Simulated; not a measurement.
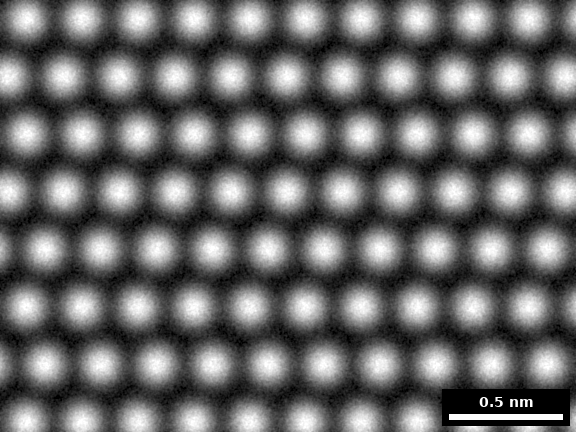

Z-contrast image of Ta (P6_3/mmc, No. 194) along [100]. Simulation: incoherent imaging, intensity Z^1.7 per atom, probe width 1.30 Å, thin sample. The probe carries 15 % of its weight in a tail 2.5 times as wide. The display is stretched by a gamma of 0.65; percentages refer to the linear signal. Shot noise was added.

One planar defect was built into the perfect crystal by geometry alone, without relaxation. Host structure: the geometry relaxed at fixed volume with DFT HSE06, scalar-relativistic, plane waves, PAW; the starting structure was generated, so it need not be a known form of this composition.

Question: Find the planar defect and say what kind it is.

Answer: A planar fault (a stacking fault) runs horizontally about 10 Å below the top edge. The part above it is shifted along the boundary by 2/3 of the 2.49 Å repeat of the rows (1.7 Å to the right, the same as 0.8 Å to the left); both parts keep the same orientation.

Run time: the HSE06 fixed-volume relaxation behind this (2 atoms in its input) took 1.7 min of wall time on 4 threads (processor not recorded). The program was a development build.
